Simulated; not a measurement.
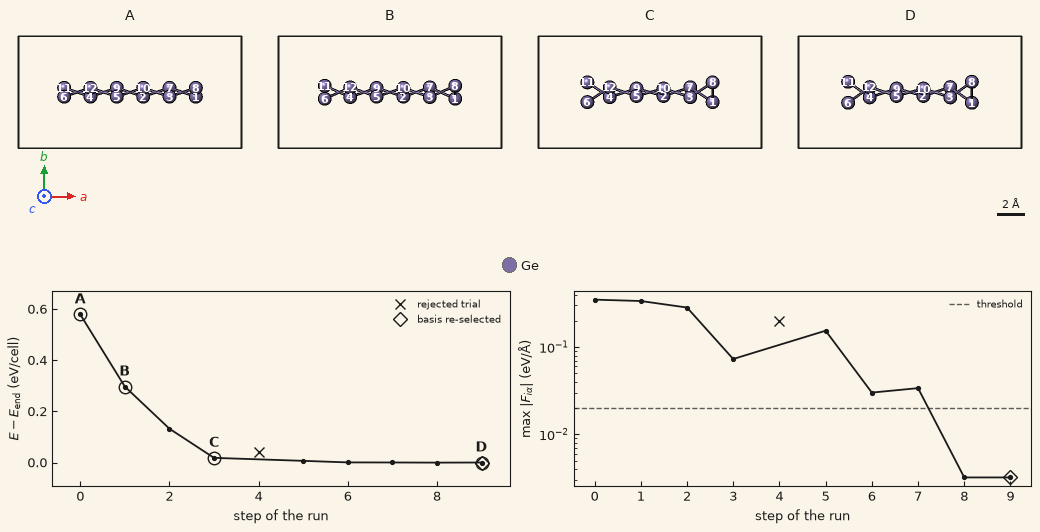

Frames of a relaxation of a wire of composition Ge, marked on the history of the run. The picture is a ball-and-stick view of the cell of the calculation, with the vacuum cut short, seen along the c axis.

Case: armchair ribbon, 6 formula units a period.

The calculation used DFT PBE, scalar-relativistic, plane waves, PAW. Settings: plane-wave cutoff 420 eV; k-point mesh 1 × 1 × 8; occupations gaussian; smearing width 0.05 eV; no spin polarisation; cell relaxed at fixed a, b, alpha, beta, gamma; force threshold 0.02 eV/Å; at most 45 steps.

### Describe the path.

The energy falls by 0.579 eV per cell of the calculation in 7 accepted moves (9 points after the start). Largest force component: 0.35 eV/Å at the start, 0.0032 eV/Å at the end. The line search rejected the trial step at point 4 of the run, counted from 0. At 1 point the geometry stayed and the basis and grid were re-selected for the new cell (energy shift of 0.4 meV per cell of the calculation at most each time). The largest moves relative to the centre of the atoms, 0.62 Å, are those of Ge1, Ge6, Ge8 and Ge11. Along the periodic axis the drawn cell goes c 7.004 → 6.929 Å (−1.1 %). Among the contacts that change: Ge3–Ge7 2.431 → 2.495 Å, Ge1–Ge8 2.431 → 2.383 Å, Ge1–Ge7 2.431 → 2.478 Å, Ge2–Ge9 2.431 → 2.411 Å. Among the angles between lasting bonds that change: Ge7–Ge1–Ge8 112.5° → 95.2°, Ge9–Ge4–Ge11 112.5° → 100.0°, Ge2–Ge9–Ge4 112.5° → 116.7°. Energy changes below include the shifts from bases selected anew. From step 0 to 1: Ge atoms move most (0.17 Å), energy −0.282 eV per cell of the calculation. From step 1 to 3: Ge atoms move most (0.38 Å), energy −0.279 eV per cell of the calculation. From step 3 to 9: Ge atoms move most (0.09 Å), energy −18.2 meV per cell of the calculation.

Run time: the PBE cell relaxation behind this (12 atoms in its input) took 3.5 min (wall time) on 4 threads of Intel Xeon Platinum 8259CL (Skylake/Cascade Lake), with a peak memory of 3.2 GiB. The command was `dft run input.yaml --threads 4 --pin off --max-ram 11264MiB --backend cpu --events-out ev --progress --plain --runs-dir out`. The host was shared, and the program was a development build.
